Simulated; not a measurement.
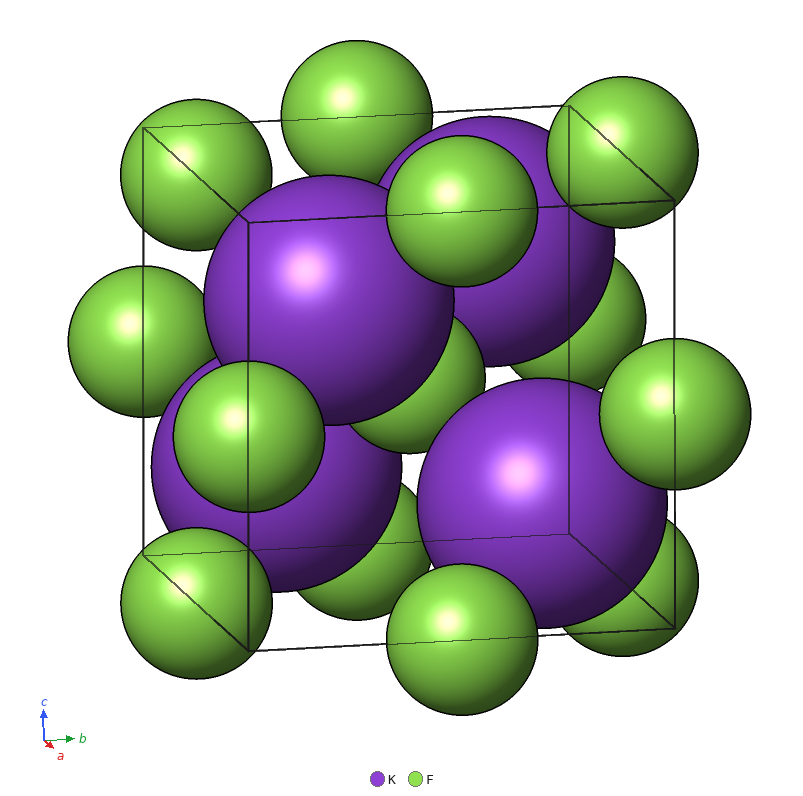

A space-filling rendering, viewed slightly off an axis. The edges of the drawn cell (a repeat of the simulation cell) are marked.

KF, a = 5.864 Å, b = 5.864 Å, c = 5.864 Å, α = 90.14°, β = 90.14°, γ = 90.14°. Strictly the space group is R3m (No. 160, within 0.01 Å). It is a distorted form of a face-centred cubic structure, space group F-43m (No. 216) within 0.25 Å: zinc blende (sphalerite type). The cell started as a structure type filled with these elements by a generator (whether the compound takes this form wasn't checked). The cell was then strained or its atoms displaced on purpose. It was run through an electronic-structure code as a DFT input.

This one geometry was computed with an electronic-structure code (DFT, plane waves, PAW) at three levels of theory: HSE06, r2SCAN and PBE. It was relaxed with r2SCAN and then strained.

How does the band gap change with the level of theory?

PBE: a gap of 5.18 eV, indirect; r2SCAN: a gap of 5.76 eV, indirect; HSE06: a gap of 7.05 eV, indirect.

Collect the results in a table.

| level | cutoff (eV) | k-mesh of the run's cell | gap (eV) | pressure (GPa) |
| --- | --- | --- | --- | --- |
| HSE06 | 420 | 6×6×6 | 7.05 | 0.5 |
| r2SCAN | 500 | 8×8×8 | 5.76 | 0.1 |
| PBE | 420 | 8×8×8 | 5.18 | 1.0 |

Gaps are taken on the k-mesh, the band path or extra points of each run.

Wall times with 2 atoms in the input: PBE single point, 1.4 s; r2SCAN single point, 3.3 s; HSE06 single point, 41 s. They ran on 4 threads (processor not recorded). The times give a sense of scale, and aren't a controlled comparison. The program was a development build.
